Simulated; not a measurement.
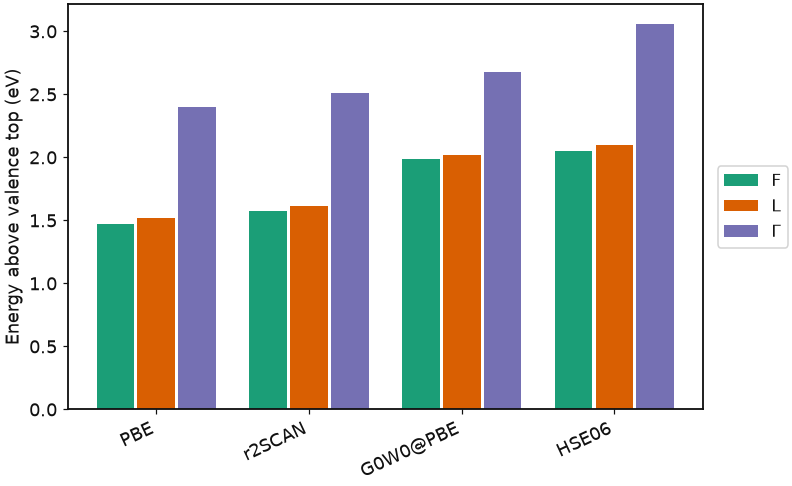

Lowest conduction level at each named k point, counted from the valence-band top at Z, by several methods on one cell of MoSe$_{2}$, space group R3m, 3 atoms in the primitive cell, relaxed with r2SCAN+rVV10; a = 3.308 Å, c = 19.599 Å (hexagonal axes). All runs are without spin-orbit coupling and carry no moments. The names follow the standardised cell of this lattice; in reduced coordinates of the cell that was run, F is (−0.5, 0, −0.5), L is (0, 0, −0.5) and Z is (−0.5, −0.5, −0.5). The smallest gap lies off these points.

Question: Does G0W0@PBE shift these levels rigidly from PBE?

Answer: The shifts are +0.52 eV at F, +0.50 eV at L and +0.28 eV at Γ, and at points that aren't plotted +0.28 eV (Z): over the named points that both runs hold, a spread of 0.24 eV on a mean of 0.40 eV, so one shift doesn't describe them.

Question: How do the methods rank at F?

Answer: From low to high: PBE 1.47, r2SCAN 1.57, G0W0@PBE 1.99, HSE06 2.05 eV. Too close to rank are G0W0@PBE against HSE06.

| method | program | F (eV) | L (eV) | Γ (eV) |
| --- | --- | --- | --- | --- |
| PBE | unnamed code | 1.47 | 1.52 | 2.40 |
| r2SCAN | unnamed code | 1.57 | 1.61 | 2.51 |
| G0W0@PBE | unnamed code | 1.99 | 2.02 | 2.68 |
| HSE06 | unnamed code | 2.05 | 2.10 | 3.06 |

Settings. PBE: built-in PAW set, 10×10×10 k mesh, 420 eV cutoff, Fermi-Dirac smearing of 0.02 eV. r2SCAN: built-in PAW set, 10×10×10 k mesh, 500 eV cutoff, fixed occupations. G0W0@PBE: PBE, built-in PAW set, 6×6×6 k mesh, 420 eV cutoff, fixed occupations, G0W0 with empty bands 184, screening cutoff 120 eV and frequency treatment contour deformation. HSE06: built-in PAW set, 6×6×6 k mesh, 420 eV cutoff, fixed occupations.

These are four of the 6 methods that were run on this cell. Spin-orbit coupling is left out, which matters for Mo and Se. LDA, GGA and most meta-GGA functionals understate gaps. r2SCAN and HSE06: the PAW data sets were made with another functional. G0W0@PBE: the k mesh is thin for GW. HSE06: the k mesh is thin for exact exchange. Over all k points computed the smallest gap is 0.90 eV in PBE, 1.02 eV in r2SCAN, 1.21 eV in G0W0@PBE and 1.41 eV in HSE06, from the valence top at Z to the conduction bottom at a point off the named ones. The names follow the standardised cell of this lattice; in reduced coordinates of the cell that was run, Z is (−0.5, −0.5, −0.5). The GW values are at finite bands, cutoffs and mesh, short of the basis limit.

Cost: 4 timed runs behind this (inputs of 3 atoms) took 2.6 s to 14 min of wall time each, on 2 to 4 threads of AMD EPYC 9R45 (Zen 5) or Intel Xeon Platinum 8375C (Ice Lake). Of these: PBE single point, 2.6 s on 4 threads; r2SCAN single point, 3.9 s on 4 threads; HSE06 single point, 66 s on 4 threads. Launch command of the longest: `dft run input.yaml --threads 2 --pin off --max-ram 2211MiB --backend cpu --events-out ev --progress --plain --runs-dir out`. This isn't a like-for-like benchmark. The hosts were shared with other jobs. The program was a development build.
